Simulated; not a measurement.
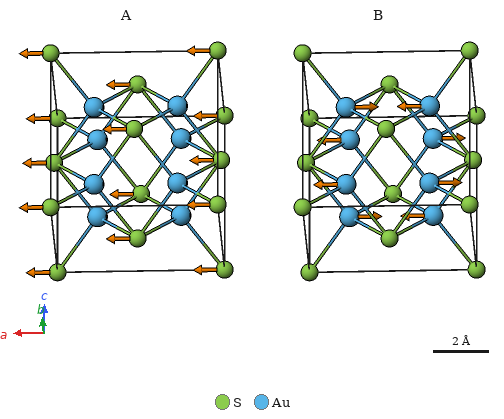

Modes of solid Au2S (a generated structure) at a fixed volume, space group Fm-3m (No. 225), at the zone centre (one member of each degenerate set). Displacements are drawn as orange arrows; their common scale and sign are arbitrary. Style: ball-and-stick. Shown: the conventional cell (4 times the calculation's cell), from a free direction. Lengths and directions refer to the drawn axes.

These are results of an electronic-structure code, DFT PBEsol, scalar-relativistic, plane waves, PAW, not measurements.

The frequencies depend somewhat on the k-mesh and the smearing.

Q: Give the symmetry species and the selection rules of each.

A: A is T₁u, infrared-active by symmetry (183i cm⁻¹). B is T₂g, Raman-active by symmetry (46 cm⁻¹). The crystal has a centre of inversion, so no mode is both. In a metal the free carriers screen the infrared response.

Time and hardware: the PBEsol phonon run behind this took 2.1 min of wall time on one thread (processor not recorded). The command was `dft run input.yaml --threads 1 --pin off --max-ram 1228MiB --backend cpu --events-out ev --progress --plain --runs-dir out`. The program was a development build.
